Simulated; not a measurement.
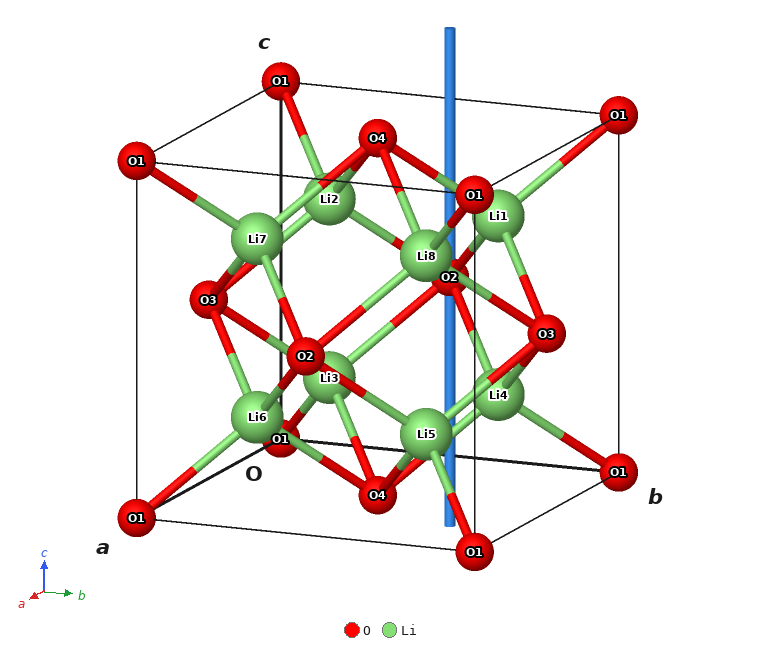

Crystal: Li2O, the geometry relaxed with DFT, r2SCAN, plane waves, PAW; the starting structure was generated, so it need not be a known form of this composition. The coloured rod is the axis of a symmetry operation of the crystal. The drawing is computed from the coordinates (standard cell, symmetry found to 0.002 Å).

a = 4.573 Å, b = 4.573 Å, c = 4.573 Å, α = 90.00°, β = 90.00°, γ = 90.00°.

```csv
atom,x,y,z
O1,0.0000,0.0000,0.0000
Li1,0.2500,0.7500,0.7500
Li2,0.2500,0.2500,0.7500
O2,0.0000,0.5000,0.5000
Li3,0.2500,0.2500,0.2500
Li4,0.2500,0.7500,0.2500
O3,0.5000,0.0000,0.5000
Li5,0.7500,0.7500,0.2500
Li6,0.7500,0.2500,0.2500
O4,0.5000,0.5000,0.0000
Li7,0.7500,0.2500,0.7500
Li8,0.7500,0.7500,0.7500
```

Take the operation x, y, z → −y+1/2, x+1/2, z.

What kind of operation is it, and where does it lie?

Answer. It is a 4-fold rotation, about the line along [0 0 1] through (0, 1/2, 1/2).

Onto which atom does it carry each atom (up to whole multiples of a, b and c)?

Answer. O1 → O4, Li1 → Li8, Li2 → Li1, O2 → O2, Li3 → Li4, Li4 → Li5, O3 → O3, Li5 → Li6, Li6 → Li3, O4 → O1, Li7 → Li2, Li8 → Li7.

Cost: the r2SCAN relaxation behind this (3 atoms in its input) took 2.5 s (wall time) on 2 threads (processor not recorded). Command: `dft run input.yaml --threads 2 --pin off --max-ram 2211MiB --backend cpu --events-out ev --progress --plain --runs-dir out`. The program was a development build.
